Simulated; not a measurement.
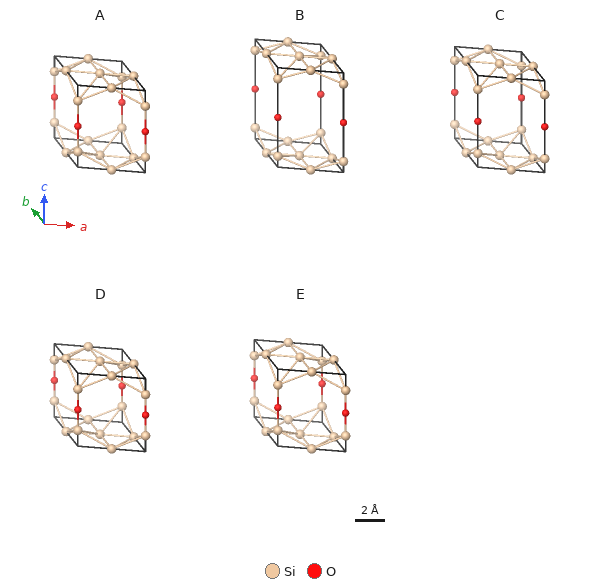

5 geometries from one relaxation of a crystal of Si$_{5}$O (a generated structure, set up in P6/mmm) (coarse preliminary run), in shuffled order. The picture is a ball-and-stick view of the cell of the calculation, seen from a free direction.

Level of theory: DFT PBE, scalar-relativistic, plane waves, PAW. Settings: plane-wave cutoff 420 eV; k-point mesh 6 × 6 × 2; occupations gaussian; smearing width 0.1 eV; collinear spin; cell and atoms relaxed; force threshold 0.04 eV/Å; at most 70 steps.

Q: Order the frames from highest to lowest energy.

A: B, C, A, E, D. They are steps 0, 2, 4, 5, 11, at +11.149 eV per cell of the calculation, +5.816 eV per cell of the calculation, +2.291 eV per cell of the calculation, +0.629 eV per cell of the calculation relative to the last. Over 10 accepted moves (11 points after the start) the energy falls by 11.149 eV per cell of the calculation. Largest force component: 19 eV/Å at the start, 0.00057 eV/Å at the end. Pressure: 14.77 GPa at the start and −0.03 GPa at the end. At 1 point the geometry stayed and the basis and grid were re-selected for the new cell (energy shift of 0.1 meV per cell of the calculation at most each time). The largest moves relative to the cell, 0.62 Å, are those of Si atoms. O stays in place. Cell: a = b 4.739 → 4.885 Å (+3.1 %), c 7.939 → 5.822 Å (−26.7 %). Volume −22.1 %. Some distances before and after: O–Si 3.090 → 1.647 Å, Si–Si 1.760 → 2.529 Å, Si–Si 2.527 → 2.750 Å, Si–Si 2.369 → 2.442 Å. New near contacts form, among them: O–Si (3.09 → 1.65 Å). The space group stays P6/mmm (No. 191). The program noted that the starting moments weren't kept.

Limits of the set-up: the k-point mesh may be coarse for a cell with partly filled bands; without a dispersion correction the spacing of layers or molecules that only dispersion holds together is unreliable.

Time and hardware: the PBE cell relaxation behind this (6 atoms in its input) needed 4 min of wall time on one thread of Intel Xeon at 2.5 GHz (Skylake/Cascade Lake), with a peak memory of 0.45 GiB. The command was `dft run input.yaml --threads 1 --pin off --max-ram 2560MiB --backend cpu --events-out ev --progress --plain --runs-dir out`. The host was shared, so the time is rough. The program was a development build.
